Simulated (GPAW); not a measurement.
# C (P4/mmm) in GPAW: single point with PBE

Aim: the single point of C with PBE.

All numbers are computed with GPAW 26.7.0; they aren't measurements. Logs are shortened: lines on timing, memory, paths and dates and some standing lists are left out, and cuts for length are marked. The log counts tension as positive stress, the text compression.

**1. The structure**

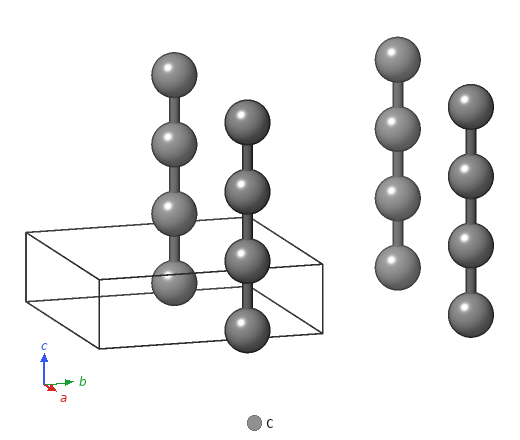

The structure, seen slightly off an axis (carbon grey).

The cell was built by a generator and needn't be a form met in nature.

**2. Single point, PBE**

POSCAR reads:

```
C
1.0
    4.2551700000      0.0000000000      0.0000000000
    0.0000000000      4.2551700000      0.0000000000
    0.0000000000      0.0000000000      1.2822900000
C
1
Direct
    0.5000000000      0.5000000000      0.5000000000
```

Potentials or basis: GPAW PAW data sets (gpaw-data 1.2.1), pw.

Run with:

```sh
OMP_NUM_THREADS=1 gpaw run POSCAR -p 'mode=PW(800),xc=PBE,kpts={size:(6,6,20),gamma:True},occupations={name:fermi-dirac,width:0.05},nbands=8,convergence={density:1e-05,energy:1e-05},maxiter=150,txt=gpaw.txt' --properties efs -w gs.gpw
```

What it wrote:

```text
__  _  _
 | _ |_)|_||  |
 |__||  | ||/\| - 26.7.0

Input parameters:
  mode=PW(ecut=800.0),
  convergence={'density': 1e-05, 'energy': 1e-05},
  kpts=MonkhorstPack(size=[6, 6, 20], gamma=True),
  maxiter=150,
  nbands=8,
  occupations=Occupations(name='fermi-dirac', width=0.05),
  xc=XC(name='PBE')

Diagonalizing LCAO Hamiltonian
Converting LCAO to pw mode
    .---------.
   /|         |
  / .---C-----.
 * /         /
 |/         /
 *---------*

Atoms  # Å, Bohr magnetons
|   | symbol |        x |        y |        z |    initial magnetic moments |
|---|--------|----------|----------|----------|-----------------------------|
| 0 |      C | 2.127585 | 2.127585 | 0.641145 | ( 0.0000,  0.0000,  0.0000) |

Unit cell  # Å
| periodic |        x |        y |        z |  lengths |    angles |
|----------|----------|----------|----------|----------|-----------|
|      yes | 4.255170 | 0.000000 | 0.000000 | 4.255170 | 90.000000 |
|      yes | 0.000000 | 4.255170 | 0.000000 | 4.255170 | 90.000000 |
|      yes | 0.000000 | 0.000000 | 1.282290 | 1.282290 | 90.000000 |

Number of symmetries: 16
Symmetry operations  # r_c * U_cc + t_c -> r_c
|    | kind |            matrix            |
|----|------|------------------------------|
|  0 |  E   |  1, 0, 0,  0, 1, 0,  0, 0, 1 |
|  1 |  σ   |  1, 0, 0,  0, 1, 0,  0, 0,-1 |
|  2 |  σ   |  1, 0, 0,  0,-1, 0,  0, 0, 1 |
|  3 |  C2  |  1, 0, 0,  0,-1, 0,  0, 0,-1 |
|  4 |  σ   |  0, 1, 0,  1, 0, 0,  0, 0, 1 |
|  5 |  C2  |  0, 1, 0,  1, 0, 0,  0, 0,-1 |
|  6 |  C4  |  0, 1, 0, -1, 0, 0,  0, 0, 1 |
|  7 |  S4  |  0, 1, 0, -1, 0, 0,  0, 0,-1 |
|  8 |  C4  |  0,-1, 0,  1, 0, 0,  0, 0, 1 |
|  9 |  S4  |  0,-1, 0,  1, 0, 0,  0, 0,-1 |
| 10 |  σ   |  0,-1, 0, -1, 0, 0,  0, 0, 1 |
| 11 |  C2  |  0,-1, 0, -1, 0, 0,  0, 0,-1 |
| 12 |  σ   | -1, 0, 0,  0, 1, 0,  0, 0, 1 |
| 13 |  C2  | -1, 0, 0,  0, 1, 0,  0, 0,-1 |
| 14 |  C2  | -1, 0, 0,  0,-1, 0,  0, 0, 1 |
| 15 |  i   | -1, 0, 0,  0,-1, 0,  0, 0,-1 |

BZ-sampling:
  Number of BZ points: 720
  Number of IBZ points: 110

  Monkhorst-Pack size: [6, 6, 20]
  Monkhorst-Pack shift: [0.08333333333333333, 0.08333333333333333, 0.025]

K-points  # in reciprocal-cell coordinates
|     |                                coordinates |     weight |
|-----|--------------------------------------------|------------|
|   0 | (  0.00000000,   0.00000000,  -0.00000000) | 0.00138889 |
|   1 | (  0.00000000,   0.00000000,   0.05000000) | 0.00277778 |
|   2 | (  0.00000000,   0.00000000,   0.10000000) | 0.00277778 |
|   3 | (  0.00000000,   0.00000000,   0.15000000) | 0.00277778 |
|   4 | (  0.00000000,   0.00000000,   0.20000000) | 0.00277778 |
|   5 | (  0.00000000,   0.00000000,   0.25000000) | 0.00277778 |
|   6 | (  0.00000000,   0.00000000,   0.30000000) | 0.00277778 |
|   7 | (  0.00000000,   0.00000000,   0.35000000) | 0.00277778 |
|   8 | (  0.00000000,   0.00000000,   0.40000000) | 0.00277778 |
|   9 | (  0.00000000,   0.00000000,   0.45000000) | 0.00277778 |
| ... |                                            |            |
| 109 | (  0.50000000,   0.50000000,   0.50000000) | 0.00138889 |

Plane wave coefficients: 1222
Cutoff: 800.0 eV

Spin-components: 1 (collinear spins)
Bands:           8
Projectors:      5
Spin-degeneracy: 2
Datatype:        complex128

Parallelization:
  kpt:    1
  domain: 1
  band:   1

Density:
  Valence electrons: 4.0
  Components: 1
  Grid points: [28 28  9]
  Charge: 0.0  # |e|

Potential:
  Grid points: [28 28  9]

species:
  C:
    name:    Carbon
    Z:       6.0
    valence: 4
    core:    2
    charge:  0.0  # [|e|]
    compensation charges:
      type: gauss
      rc: 0.20  # [Å]
      lmax: 2
    cutoffs:
      filter: 1.14  # [Å]
      core: 1.14  # [Å]
    projectors
    | kind |    occ | energy [eV] | rcut [Å] |
    |------|--------|-------------|----------|
    |   2s |  2.000 |     -13.751 |    0.635 |
    |   2p |  2.000 |      -5.284 |    0.635 |
    |    s |        |      13.461 |    0.635 |
    |    p |        |      21.927 |    0.635 |
    |    d |        |       0.000 |    0.635 |

    Using partial waves for C as LCAO basis

Reference energy: -1027.628115  # eV

eigensolver:
  PPCG
  Converge bands: occupied
  niter=2

density mixing:
  MSR1-Mixer
  Pratt-step length: 0.05
  Maximum mixing coefficient: 0.75
  Old densities: 10
  SVD Regularization: 0.005
  Good broyden scale: 1.0
  Trust region scale: 1.0
  Backstep threshold: 4.0
  History deletion threshold: 6.0
  Fourier metric: weight=20.0, sigma=0.015

occupation numbers:
  Fermi-Dirac:
    width: 0.0500  # eV

poisson solver:
  ecut: 6400.0  # eV

xc functional:
  name: PBE with 2 nearest neighbor stencil

convergence criteria:
- Maximum integral of absolute [dens]ity change: 1e-05 electrons / valence electron
- Maximum [total energy] change in last 3 cyles: 1e-05 eV / valence electron
- Maximum integral of absolute [eigenst]ate change: 4e-08 eV^2 / valence electron
maximum number of iterations: 150

SCF iterations
|iter     | |      energy | eigst |  dens |
|---------|-|-------------|-------|-------|
|iter:   1| |   -8.885106 | +0.77 |       |
|iter:   2| |   -8.790467 | -1.06 | -0.72 |
|iter:   3| |   -8.201306 | -0.88 | -0.75 |
|iter:   4| |   -8.200477 | -2.56 | -1.56 |
|iter:   5| |   -8.201714 | -3.37 | -1.91 |
|iter:   6| |   -8.201720 | -4.78 | -3.00 |
|iter:   7| |   -8.201723c| -5.79 | -3.49 |
|iter:   8| |   -8.201723c| -7.15 | -4.52 |
|iter:   9| |   -8.201723c| -7.72c| -5.26c|

Converged in 9 steps
Energy contributions relative to reference atoms: (reference = -1027.628115)

Energy contributions:
  Kinetic:           8.041011
  Coulomb:          -8.560079
  Zero:              0.022099
  External:          0.000000
  Xc:               -7.701388
  Entropy:          -0.006731
  Spinorbit:         0.000000
  ----------------------------
  Free energy:      -8.205089
  Extrapolated:     -8.201723

dipole moment: (0.000001, 0.000001, 0.000000)  # |e|*Ang

Fermi level: -1.190
Eigenvalues  # (at kpt = [0.000, 0.000, -0.000])
| band index |      eig [eV] | occ [0-2] |
|------------|---------------|-----------|
|          0 |       -17.490 |     2.000 |
|          1 |        -6.327 |     2.000 |
|          2 |        -6.327 |     2.000 |
|          3 |         2.607 |     0.000 |
|          4 |         6.967 |     0.000 |
|          5 |        11.552 |     0.000 |
|          6 |        11.552 |     0.000 |
|          7 |        12.584 |     0.000 |

No gap
No difference between direct/indirect transitions

Forces  # eV/Ang
|       x |       y |       z |
|---------|---------|---------|
| 0.00000 | 0.00000 | 0.00000 |  # C    0

Stress tensor  # eV/Ang^3
|        x |        y |         z |
|----------|----------|-----------|
| 0.003890 | 0.000000 |  0.000000 |
| 0.000000 | 0.003890 |  0.000000 |
| 0.000000 | 0.000000 | -0.009923 |

# Writing to gs.gpw (mode='')
```

Wall time 16 s (1 thread of Arm Neoverse V1, shared host); peak memory 0.16 GiB.

What came out:

```yaml
Free_energy: -8.2051 eV
Pressure: 0.1 GPa
Band_gap_on_the_k_mesh: none (metal or under the smearing width)
```

Stress tensor (GPa, compression positive):
```
-0.62  0.00  0.00
 0.00 -0.62  0.00
 0.00  0.00  1.59
```
